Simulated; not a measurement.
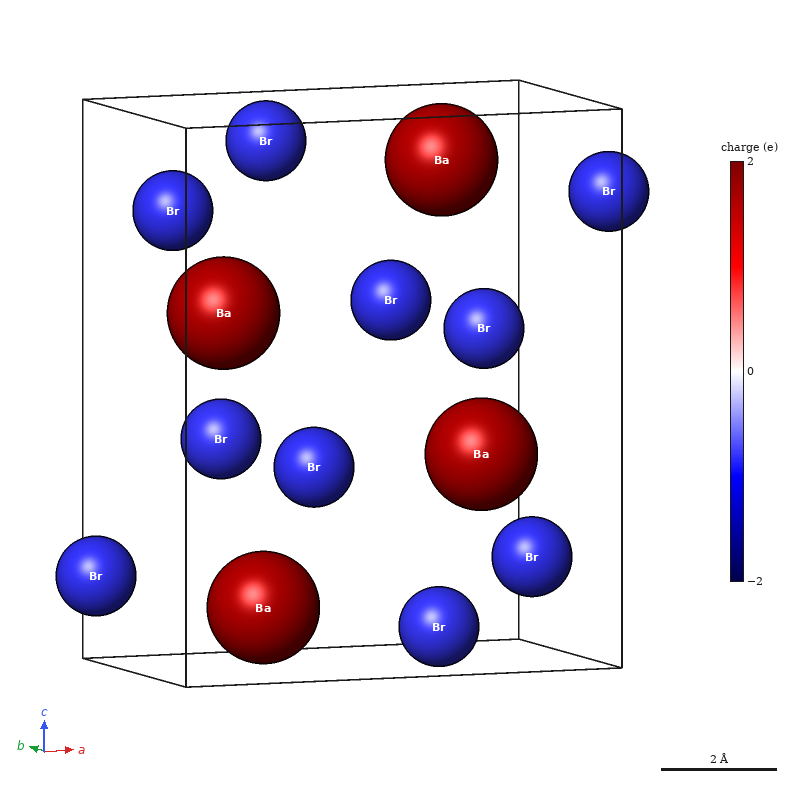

Spheres-only drawing of the structure, looking slightly off an axis. The outline marks the simulation cell. The atoms of this BaBr2 cell are coloured by their Bader charge.

Theory: DFT, PAW plane waves, r2SCAN. Numerical settings: wavefunction cutoff 500 eV, a 3×5×3 mesh of k-points, cold smearing of 0.08 eV, no spin polarisation.

**Which way does the charge move?**

Most positive: Ba; most negative: Br. Charges: about Ba +1.6 e; Br -0.8 e.

Where the cell comes from: a generated cell, made by putting these elements into a known structure type (the compound may or may not exist in this form). No relaxation was applied. The program was used for an electronic-structure calculation on it.

Run time: the run behind this (12 atoms in its input) took 84 s of wall time on one thread (processor not recorded). The program was a development build.
